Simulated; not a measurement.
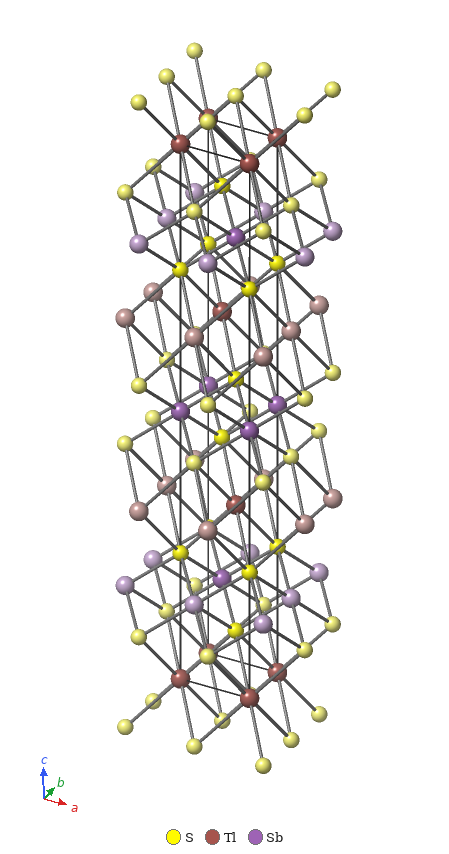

A ball-and-stick rendering, viewed slightly off an axis. The wireframe shows the drawn cell (a repeat of the simulation cell). Bonds that leave the box are completed with the atoms at their other ends, in fainter colours.

TlSbS2, a = 4.026 Å, b = 4.053 Å, c = 22.202 Å, α = 90.00°, β = 90.00°, γ = 120.64°. Strictly the space group is P-1 (No. 2, within 0.01 Å). It is a distorted form of a rhombohedral (trigonal R) structure, space group R-3m (No. 166) within 0.25 Å: α-NaFeO₂ type. The structure was taken from a structure type filled with these elements by a generator (whether the compound takes this form wasn't checked). The cell was then strained or its atoms displaced on purpose. It was the input of a calculation with the program.

This one geometry was computed with an electronic-structure code (DFT, plane waves, PAW) at three levels of theory: r2SCAN, HSE06 and PBE. It was relaxed with r2SCAN and then strained.

Question: How does the band gap change with the level of theory?

Answer: PBE: a gap of 0.16 eV, direct; r2SCAN: a gap of 0.32 eV, direct; HSE06: a gap of 0.53 eV, direct.

Question: Collect the results in a table.

Answer:
| level | cutoff (eV) | k-mesh of the run's cell | gap (eV) | pressure (GPa) |
| --- | --- | --- | --- | --- |
| r2SCAN | 500 | 8×8×8 | 0.32 | 0.0 |
| HSE06 | 420 | 6×6×6 | 0.53 | -0.4 |
| PBE | 420 | 8×8×8 | 0.16 | 1.0 |

Gaps are taken on the k-mesh or band path of each run.

Wall times with 4 atoms in the input: PBE single point, 11 s; r2SCAN single point, 32 s; HSE06 single point, 7 min. They ran on 4 threads of Arm Neoverse V2. Launch command: `dft run input.yaml --threads 4 --pin off --max-ram 4608MiB --backend cpu --events-out ev --progress --plain --runs-dir out`. This isn't a like-for-like benchmark. The hosts were shared, so the times are rough. The program was a development build.
